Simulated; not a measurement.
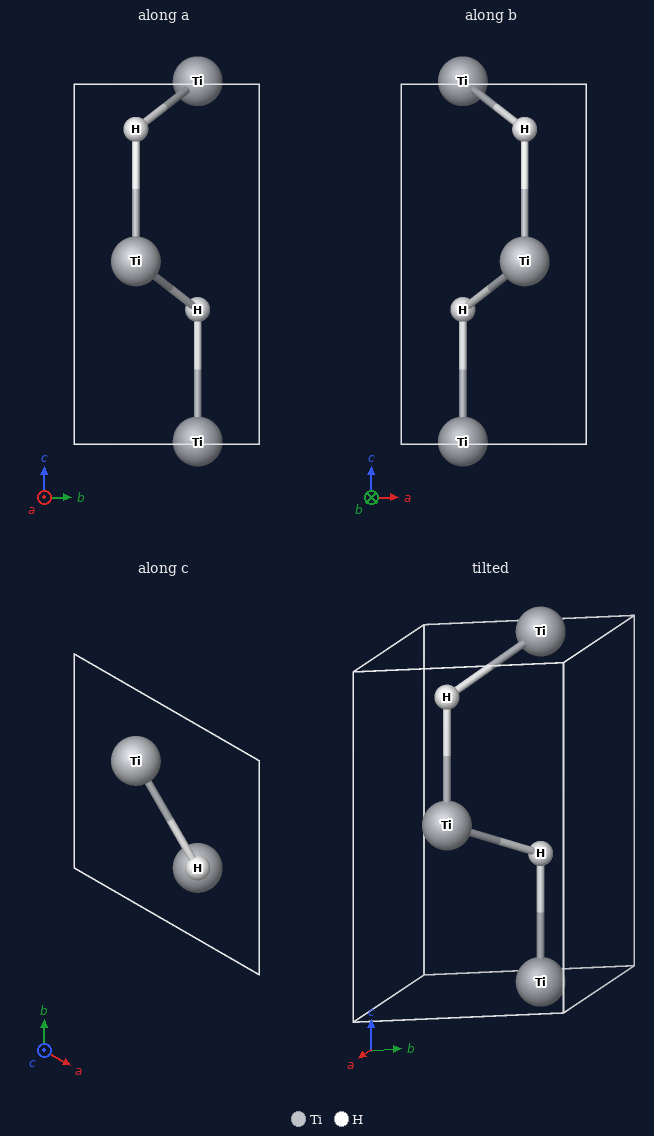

The figure gives a ball-and-stick picture of the atoms, viewed along the a axis, along the b axis, along the c axis and slightly off an axis. One conventional unit cell is outlined, and atoms on its boundary appear in each equivalent place.

Lattice parameters: a = 3.0323 Å, b = 3.0323 Å, c = 5.1048 Å, α = 90.000°, β = 90.000°, γ = 120.000°.

> Express the structure as a CIF with its space group and independent sites, with free fractional coordinates to two decimals.

```cif
data_structure
_symmetry_space_group_name_H-M 'P 63 m c'
_symmetry_Int_Tables_number 186
_cell_length_a 3.0323
_cell_length_b 3.0323
_cell_length_c 5.1048
_cell_angle_alpha 90.000
_cell_angle_beta 90.000
_cell_angle_gamma 120.000
_cell_volume 40.65
loop_
_atom_site_label
_atom_site_type_symbol
_atom_site_symmetry_multiplicity
_atom_site_Wyckoff_symbol
_atom_site_fract_x
_atom_site_fract_y
_atom_site_fract_z
_atom_site_occupancy
Ti1 Ti 2 b 0.3333 0.6667 0.01 1
H1 H 2 b 0.3333 0.6667 0.37 1
```

It goes back to a structure type filled with these elements by a generator (whether the compound takes this form wasn't checked). A relaxation with the program, DFT PBE, scalar-relativistic, plane waves, PAW gave the geometry drawn.

The PBE cell relaxation behind this (4 atoms in its input) took 3.8 min of wall time on one thread of Intel Xeon at 2.5 GHz (Skylake/Cascade Lake), with a peak memory of 0.5 GiB. Command: `dft run input.yaml --threads 1 --pin off --max-ram 2560MiB --backend cpu --events-out ev --progress --plain --runs-dir out`. The host was shared with other jobs. The program was a development build.
